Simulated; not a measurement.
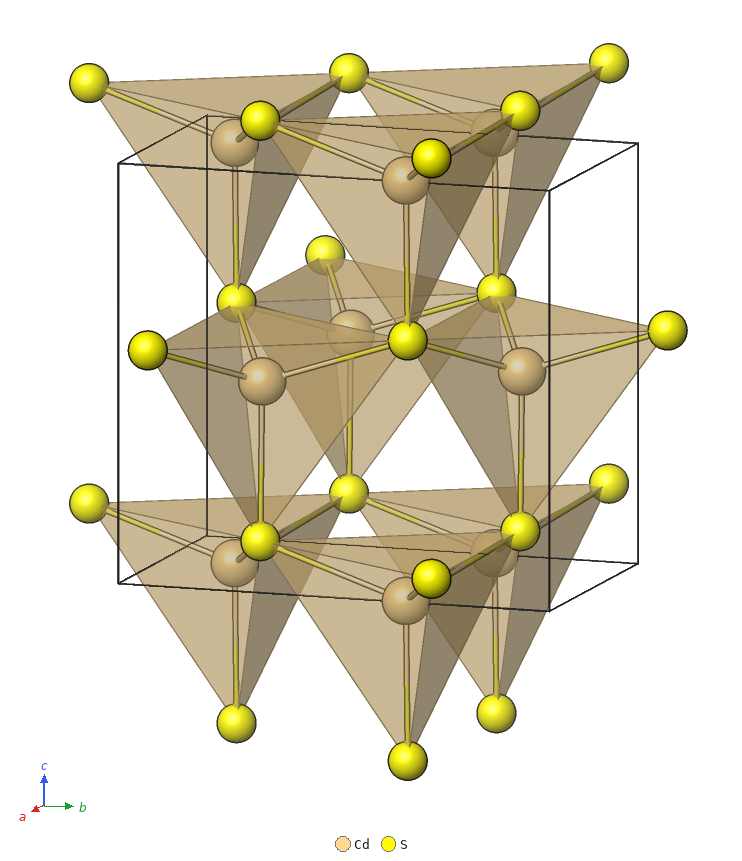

The image is a polyhedral drawing of a crystal, viewed slightly off an axis. The conventional unit cell is outlined; an atom on or near a face, edge or corner is repeated at each equivalent position. A few atoms beyond the faces are included.

CdS, space group Cmc2_1 (No. 36), a = 4.290 Å, b = 7.213 Å, c = 6.766 Å, α = 90.00°, β = 90.00°, γ = 90.00°. It derives from a structure type filled with these elements by a generator (whether the compound takes this form wasn't checked). The cell was then strained or its atoms displaced on purpose. It went into a calculation with the program.

This one geometry was computed with an electronic-structure code (DFT, plane waves, PAW) at three levels of theory: r2SCAN, PBE and HSE06. It was relaxed with r2SCAN and then strained.

> How does the band gap change with the level of theory?

PBE: a gap of 1.08 eV, direct; r2SCAN: a gap of 1.53 eV, direct; HSE06: a gap of 2.08 eV, direct.

> Collect the results in a table.

| level | cutoff (eV) | k-mesh of the run's cell | gap (eV) | pressure (GPa) |
| --- | --- | --- | --- | --- |
| r2SCAN | 500 | 12×12×4 | 1.53 | -1.7 |
| PBE | 420 | 12×12×4 | 1.08 | -0.3 |
| HSE06 | 420 | 6×6×4 | 2.08 | -1.5 |

Gaps are taken on the k-mesh, the band path or extra points of each run.

Wall times with 4 atoms in the input: PBE single point, 16 s; r2SCAN single point, 42 s; HSE06 single point, 5.1 min. They ran on 2 threads of Arm Neoverse V2. Launch command: `dft run input.yaml --threads 2 --pin off --max-ram 2211MiB --backend cpu --events-out ev --progress --plain --runs-dir out`. This isn't a like-for-like benchmark. The hosts were shared with other jobs. The program was a development build.
